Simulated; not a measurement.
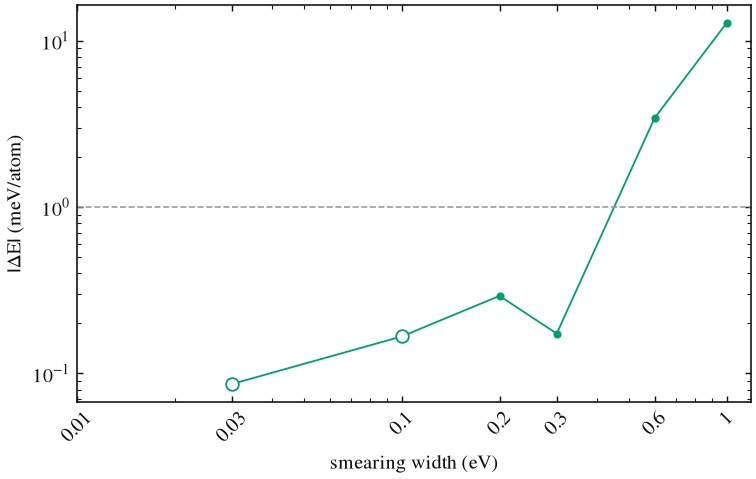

Convergence test: the smearing width is varied and all else is held.
Ca (Fm-3m, 1 atom in the cell); DFT, r2SCAN, plane waves (500 eV) with PAW, scalar-relativistic; 10×10×10 k-mesh, Methfessel–Paxton smearing.
ΔE is the free energy less its value at the smallest setting, 0.01 eV.
Dashed lines or grey bands mark the tolerance: 1 meV/atom.
On logarithmic panels, open markers lie below the reference value and filled ones above.

Q: What is enough for the free energy to 1 meV/atom?

A: The free energy is within 1 meV/atom of the smallest setting's value from 0.3 eV down. It is off by 13 meV/atom at 1 eV and 3.4 meV/atom at 0.6 eV.

Cost: 7 timed runs behind this needed 1.4 to 2.1 s of wall time each (median 1.5 s), on 2 threads of Arm Neoverse V1. The hosts were shared, and the program was a development build.
